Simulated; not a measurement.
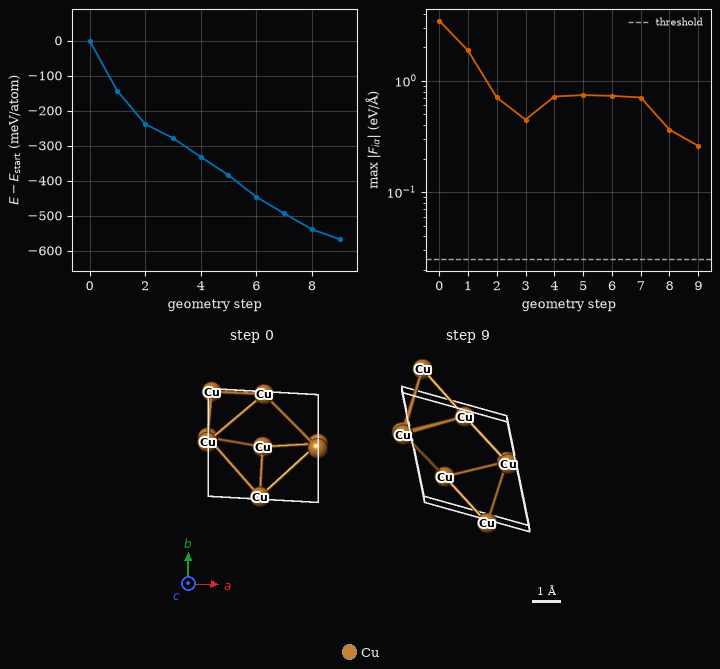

First and last geometry of a relaxation of a crystal of Cu (a generated structure, set up in P1) (coarse preliminary run), with the history of the run. A ball-and-stick model of the cell of the calculation, seen along the c axis.

All numbers below come from an electronic-structure code, DFT PBE, scalar-relativistic, plane waves, PAW. Set-up: plane-wave cutoff 420 eV; k-point mesh 6 × 6 × 4; occupations gaussian; smearing width 0.2 eV; no spin polarisation; cell and atoms relaxed; force threshold 0.025 eV/Å; at most 60 steps.

**What do the curves and the structures tell?**

The run was cut off at its time limit before the relaxation converged, so the last structure is only a point on the way. The largest move relative to the cell is that of a Cu atom, 1.07 Å roughly along [2 3 0]. The volume changes by −18.2 %, with a 3.980 → 3.935 Å (−1.1 %), b 3.885 → 4.043 Å (+4.1 %), c 5.608 → 5.018 Å (−10.5 %), α 89.0° → 93.8°, β 89.9° → 88.7°, γ 93.2° → 117.2°. Some distances before and after: Cu–Cu 4.643 → 2.470 Å, Cu–Cu 4.620 → 2.478 Å, Cu–Cu 4.567 → 2.498 Å, Cu–Cu 4.477 → 2.499 Å. New near contacts form: Cu–Cu (3.57 → 2.50 Å), Cu–Cu (4.16 → 2.52 Å), Cu–Cu (4.48 → 2.50 Å), Cu–Cu (4.57 → 2.50 Å). The space group stays P1 (No. 1). The energy falls by 567 meV per atom in 9 geometry steps. The largest force component goes from 3.5 to 0.26 eV/Å. Pressure: 7.42 GPa at the start and 0.56 GPa at the end. The run took 9.7 min on 1 thread of Arm Neoverse V2, with other jobs on the host, peak memory 0.62 GiB.
